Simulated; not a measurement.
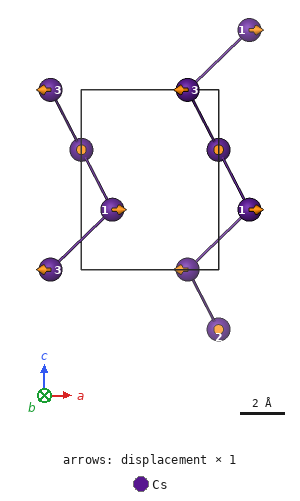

This is a relaxation of a crystal of Cs (built on the trigonal selenium_152 type) (coarse preliminary run). The starting structure is drawn; orange arrows show the displacements (the part carried along by the change of the cell is left out), at their true length.

A ball-and-stick model of the cell of the calculation, seen along the b axis.

Case: trigonal selenium type (P3_121, No. 152).

All numbers below come from DFT r2SCAN, scalar-relativistic, plane waves, PAW.

Input
```yaml
crystal:
  lattice:
    - [7.2647804298, 0.0, 0.0]
    - [-3.632390215, 6.2914844052, 0.0]
    - [0.0, 0.0, 8.2421365851]
  atoms:
    - { symbol: Cs, position: [0.2254, 0.0, 0.3333333333] }
    - { symbol: Cs, position: [0.0, 0.2254, 0.6666666667] }
    - { symbol: Cs, position: [0.7746, 0.7746, 0.0] }
basis:
  ecutwfc: 500
kpoints:
  mp_grid: { grid: [3, 3, 2] }
hamiltonian:
  xc: r2scan
scf:
  occupations: { method: gaussian, width: 0.1 }
  lower_state_search: "off"
output:
  forces: true
  stress: true
  eigenvalues: true
relax:
  adjacent_minimum: "off"
  f_tol: 0.04
  max_steps: 70
  cell: { stress_tol: 0.4 }
```

Q: Describe the change and its energy.

A: The largest moves relative to the cell, 0.78 Å, are those of Cs1, Cs2 and Cs3. Cs3 goes along [−1 −1 0]. The volume changes by −0.9 %, with a = b 7.265 → 7.247 Å (−0.2 %), c 8.242 → 8.207 Å (−0.4 %). Near-neighbour distances that change, for instance: Cs1–Cs2 3.949 → 5.000 Å, Cs1–Cs2 (another image) 5.717 → 4.999 Å. Among the angles between lasting bonds that change: Cs2–Cs1–Cs3 103.1° → 87.1°. The space group (tolerance 0.01 Å) goes from P3_121 (No. 152) to R-3m (No. 166). Over 5 accepted moves (6 points after the start) the energy falls by 191 meV per atom. The largest force component goes from 0.57 to 0.00032 eV/Å. Pressure: 0.21 GPa at the start and 0.01 GPa at the end. The SCF was repeated once at an unchanged geometry on a basis and grid sized afresh for the cell, which shifted the energy by less than 0.05 meV per atom at most. The run took about 80 core-seconds on a shared host.

Limits of the set-up: the k-point mesh may be coarse for a cell with partly filled bands.
